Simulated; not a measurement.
## Run report: Al3Cu (charge +4), single-point calculation

System: Al3Cu (Im-3m, 4 atoms in the cell, total charge +4).
Method: DFT, PBE, plane waves, PAW, no spin polarisation.

The structure was made by a generator, so it may or may not be a known phase. Some settings of this run were made unusual or wrong on purpose.

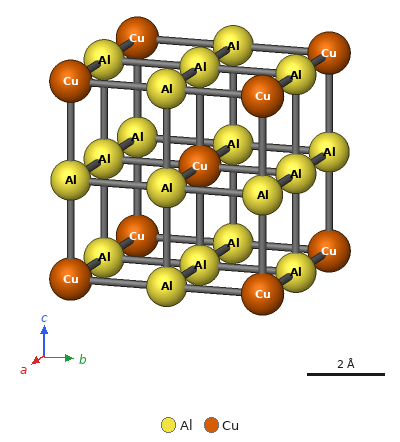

Figure 1. The structure (ball-and-stick view of the cell 2 times as large as that of the calculation, set on its symmetry axes, seen slightly off an axis). Near neighbours in the crystal (not all of them lie inside the picture): Al has 4 Al at 2.64 Å and 2 Cu at 2.64 Å; Cu has 6 Al at 2.64 Å.

Input
```yaml
crystal:
  lattice:
    - [-2.6387254729, 2.6387254729, 2.6387254729]
    - [2.6387254729, -2.6387254729, 2.6387254729]
    - [2.6387254729, 2.6387254729, -2.6387254729]
  atoms:
    - { symbol: Al, position: [0.0, 0.5, 0.5] }
    - { symbol: Al, position: [0.5, 0.0, 0.5] }
    - { symbol: Al, position: [0.5, 0.5, 0.0] }
    - { symbol: Cu, position: [0.0, 0.0, 0.0] }
basis:
  ecutwfc: 420
kpoints:
  mp_grid: { grid: [12, 12, 12] }
hamiltonian:
  xc: pbe
scf:
  occupations: { method: gaussian, width: 0.1 }
  max_iter: 60
output:
  forces: true
  eigenvalues: true
  stress: true
total_charge: 4
```

Machine: 1 thread of Arm Neoverse V2, 64 GiB of memory available, shared host.

Run as:
```bash
dft run input.yaml --threads 1 --pin off --max-ram 2560MiB --backend cpu --events-out ev --progress --plain --runs-dir out
```

Output
```
Engine: dft, aarch64-unknown-linux-gnu
Pseudopotentials: kind: paw
Pseudopotential: Al, paw, valence charge 3, recommended cutoff 420 eV (normal), Al.paw
Pseudopotential: Cu, paw, valence charge 19, recommended cutoff 420 eV (normal), Cu.paw
Functional definition: PBE
  parameter kappa = 0.804
  parameter beta = 0.06672455060314922
  exchange = pbe_x(kappa = kappa, mu = beta*pi^2/3)
  correlation = pbe_c(beta = beta)
Crystal: 4 atoms, lattice volume = 73.492 Å³
Basis set: ecut = 420 eV, 1433 PW (Γ), exchange–correlation on 64×64×64 points (8 copies of the dense FFT grid, shifted against one another)
Bands: 16, of which v1, the nominal top of the filled ones, is band 12 counted from 1 (11 counted from 0)
Symmetry: 48 space group operations
Space group: Im-3m (ITA 229), of the structure as read, at distance tolerance 4.2e-5 Å
k-points: 72 of 1728
Non-local potential: Al, projectors of the file, l = 0: 2, l = 1: 2, l = 2: 1
Non-local potential: Cu, projectors of the file, l = 0: 3, l = 1: 2, l = 2: 3, l = 3: 1
PAW form: soft (Blöchl's): semilocal exchange-correlation on the pseudo side does not see the compensation charge
PAW one-centre angular grid: Al, 110 points (default); XC on 64 Gauss nodes
PAW one-centre angular grid: Cu, 590 points (default); XC on 64 Gauss nodes
Initial density: superposition of atomic densities (neutral atoms scaled as one to the charged cell's electrons: chi_scale 0, normalization atom), corrected by the library's trained network
Initial wavefunctions: pseudopotential atomic-orbital guess
Functional: x = pbe(κ = 0.804, μ = 0.2195149727645171), c = pbe(β = 0.06672455060314922)
SCF iter   1: F=—  HF=-8391.279719 eV  |F-HF|=—  |Δ(HF+E_count)|=         —  Δρ=6.81e-1  dr2=3.20e2  ethr=1.77e-3  ⟨swp⟩=6.7  Hψ=8195  notcnv=0
preconditioner: auto → Kerker (q_TF=auto, 2.264 Å⁻¹)  [metal: Δε(μ)=0.003 eV  Ē_g=7.256 eV  σ=0.100 eV  W_gap=0.02  n_scr=12 (ndim 8)  ℏωp=10.6 eV  f_vac=0.000  D(μ)=3.63/eV (n_scr^D=42)]
SCF iter   2: F=—  HF=-8288.697875 eV  |F-HF|=—  |Δ(HF+E_count)|=    1.03e2  Δρ=2.25e-1  dr2=5.91e1  ethr=1.77e-3  ⟨swp⟩=6.0  Hψ=4526  notcnv=0  defer=5
SCF iter   3: F=—  HF=-8261.923970 eV  |F-HF|=—  |Δ(HF+E_count)|=    2.68e1  Δρ=1.01e-1  dr2=1.28e1  ethr=1.77e-3  ⟨swp⟩=5.7  Hψ=4262  notcnv=0  defer=19
SCF iter   4: F=—  HF=-8264.518383 eV  |F-HF|=—  |Δ(HF+E_count)|=    2.59e0  Δρ=4.10e-1  dr2=8.26e1  ethr=1.77e-3  ⟨swp⟩=6.1  Hψ=3946  notcnv=0  defer=18  recentre
SCF iter   5: F=—  HF=-8270.367548 eV  |F-HF|=—  |Δ(HF+E_count)|=    5.85e0  Δρ=1.87e-1  dr2=2.87e1  ethr=1.77e-3  ⟨swp⟩=5.2  Hψ=4293  notcnv=0  defer=5
SCF iter   6: F=—  HF=-8264.548095 eV  |F-HF|=—  |Δ(HF+E_count)|=    5.82e0  Δρ=1.15e-1  dr2=1.03e1  ethr=1.77e-3  ⟨swp⟩=4.3  Hψ=3722  notcnv=0  defer=18
SCF iter   7: F=—  HF=-8264.729298 eV  |F-HF|=—  |Δ(HF+E_count)|=   1.81e-1  Δρ=1.34e-1  dr2=1.21e1  ethr=1.77e-3  ⟨swp⟩=2.0  Hψ=2492  notcnv=0  defer=19
SCF iter   8: F=—  HF=-8262.447837 eV  |F-HF|=—  |Δ(HF+E_count)|=    2.28e0  Δρ=2.22e-2  dr2=7.25e-1  ethr=1.77e-3  ⟨swp⟩=5.2  Hψ=3211  notcnv=0  defer=21
SCF iter   9: F=—  HF=-8264.900889 eV  |F-HF|=—  |Δ(HF+E_count)|=    2.45e0  Δρ=3.04e-1  dr2=5.75e1  ethr=1.77e-3  ⟨swp⟩=4.9  Hψ=3364  notcnv=0  defer=15  recentre
SCF iter  10: F=—  HF=-8263.084106 eV  |F-HF|=—  |Δ(HF+E_count)|=    1.82e0  Δρ=8.81e-2  dr2=4.70e0  ethr=1.77e-3  ⟨swp⟩=5.0  Hψ=3399  notcnv=0  defer=4
SCF iter  11: F=—  HF=-8262.296271 eV  |F-HF|=—  |Δ(HF+E_count)|=   7.88e-1  Δρ=3.41e-3  dr2=1.94e-2  ethr=1.77e-3  ⟨swp⟩=3.6  Hψ=2575  notcnv=0  defer=12
SCF iter  12: F=—  HF=-8262.291997 eV  |F-HF|=—  |Δ(HF+E_count)|=   4.27e-3  Δρ=7.37e-4  dr2=2.55e-4  ethr=8.10e-5  ⟨swp⟩=2.3  Hψ=2141  notcnv=0  defer=11
SCF iter  13: F=—  HF=-8262.292061 eV  |F-HF|=—  |Δ(HF+E_count)|=   6.35e-5  Δρ=8.69e-4  dr2=4.64e-4  ethr=1.06e-6  ⟨swp⟩=2.1  Hψ=1655  notcnv=0  defer=11
SCF iter  14: F=—  HF=-8262.292039 eV  |F-HF|=—  |Δ(HF+E_count)|=   2.19e-5  Δρ=5.77e-4  dr2=2.22e-4  ethr=1.06e-6  ⟨swp⟩=1.0  Hψ=1140  notcnv=0  defer=11
SCF iter  15: F=—  HF=-8262.292025 eV  |F-HF|=—  |Δ(HF+E_count)|=   1.34e-5  Δρ=3.85e-4  dr2=8.96e-5  ethr=9.26e-7  ⟨swp⟩=2.1  Hψ=1487  notcnv=0  defer=11
SCF iter  16: F=—  HF=-8262.292001 eV  |F-HF|=—  |Δ(HF+E_count)|=   2.42e-5  Δρ=1.72e-4  dr2=1.85e-5  ethr=3.73e-7  ⟨swp⟩=1.0  Hψ=1148  notcnv=0  defer=11
SCF iter  17: F=-8262.291999 eV  HF=-8262.291999 eV  |F-HF|=3.58e-8  |Δ(HF+E_count)|=   1.96e-6  Δρ=7.25e-6  dr2=2.78e-8  ethr=4.17e-10  ⟨swp⟩=8.5  Hψ=7893  notcnv=0
SCF 1 converged in 17 iterations: F = -8262.291999 eV  dr2 = 2.78e-8
  greatest PAW one-centre occupation: 1.000 electrons in one spin orbital (limit 2), on the Cu atom at site 3 (counted from 0), in its partial waves of l = 0
```

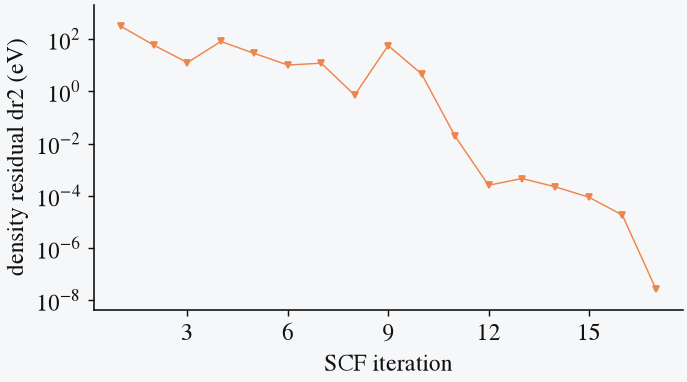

Figure 2. Convergence of the self-consistent field: density residual dr2 against the SCF iteration. The residual falls unevenly and jumps up by a factor of two or more 2 times on the way down.

```
SCF converged after 17 iterations
Free energy (F): -8262.291999 eV
Harris-Foulkes:  -8262.291999 eV  (|F-HF|=3.58e-8)
Internal energy: -8262.283186 eV  (E = F + TS)
E sigma→0 (E₀):  -8262.287593 eV
Entropy (-TS):   -0.008813 eV (-2.203 meV/atom)
Fermi energy:    5.694036 eV
--- Per-component energies (eV) ---
  E_band       = -529.937651
  E_kinetic    = 320.945116
  E_local      = -6285.630210  (includes V_loc(G=0)·N_el)
  E_nonlocal   = 405.364462
  E_hartree    = 2816.699886
  E_xc         = -170.334756
  E_vxc        = -152.257015  (∫ρ·V_xc dr)
  E_paw        = -3056.427029  (= ΣΔE_a)
  E_vpaw       = -451.777614  (= ΣTr[D̂ρ^β])
  E_aug_tail   = 0.000281  (compensation charges beyond the density's cutoff)
  E_ewald      = -2292.900938
  E_smearing   = -0.008813  (= −TS)
  E_closure    = 0.000000  (closes the sum)
  E_deformation_potential = 55.265477  (in the stress; not in F)
  Σ components = -8262.291999   (vs F -8262.291999, Δ=0.00e0)
--- Forces (eV/Å), atoms counted from 1 ---
  atom   1  Al     0.00000000    -0.00000000    -0.00000000
  atom   2  Al     0.00000000     0.00000000     0.00000000
  atom   3  Al     0.00000000    -0.00000000    -0.00000000
  atom   4  Cu    -0.00000000     0.00000000    -0.00000000
  max |Σ_I F_I| component: 8.91e-31 eV/Å
--- Stress (GPa, compression-positive) ---
       31.702746      -0.000000      -0.000000
        0.000000      31.702746      -0.000000
       -0.000000       0.000000      31.702746
  P = ⅓ Tr σ = 31.7027 GPa (317.027 kbar)
--- Band table (eV; the first three rows and the last of 72) ---
  k-point 0: bands = ["-105.6631", "-63.0121", "-63.0121", "-63.0121", "-1.2400", "4.0871", "4.0871", "4.3577", "4.3577", "4.3577", "7.6059", "7.6059", "7.6059", "8.9076", "8.9076", "9.2095"]
  k-point 1: bands = ["-105.6631", "-63.0122", "-63.0122", "-63.0122", "-1.1675", "4.0608", "4.0875", "4.3426", "4.3468", "4.3658", "7.0661", "7.4482", "7.5455", "8.4794", "8.6056", "9.0069"]
  k-point 2: bands = ["-105.6631", "-63.0122", "-63.0122", "-63.0122", "-0.9505", "3.9549", "4.0909", "4.3013", "4.3215", "4.3887", "6.0755", "7.0197", "7.4020", "7.8089", "8.5852", "8.6556"]
  k-point 71: bands = ["-105.6631", "-63.0122", "-63.0122", "-63.0122", "2.4045", "2.4045", "4.4786", "4.4786", "4.4786", "4.5186", "4.5186", "4.5186", "4.6830", "5.1288", "5.1288", "12.1768"]
```

Outcome

```json
{"quantity": "outcome", "value": "converged"}
{"quantity": "space group (tolerance 0.01 Å)", "value": "Im-3m (229)"}
{"quantity": "electrons treated", "value": "24"}
{"quantity": "free energy", "value": "−8262.2920 eV"}
{"quantity": "Fermi energy", "value": "5.694 eV"}
{"quantity": "gap on the k-point mesh", "value": "none (metallic)"}
{"quantity": "pressure", "value": "31.70 GPa"}
{"quantity": "largest force (length of the vector)", "value": "under 0.001 eV/Å"}
{"quantity": "wall time", "value": "11 s"}
{"quantity": "peak memory", "value": "0.36 GiB"}
```

What went wrong

The input was spoiled on purpose: a charge that the system can't hold (`total_charge`). So large a charge makes the cell unphysical, and its energy depends on the uniform background. The program still converged; that alone doesn't make its numbers results for the intended system.
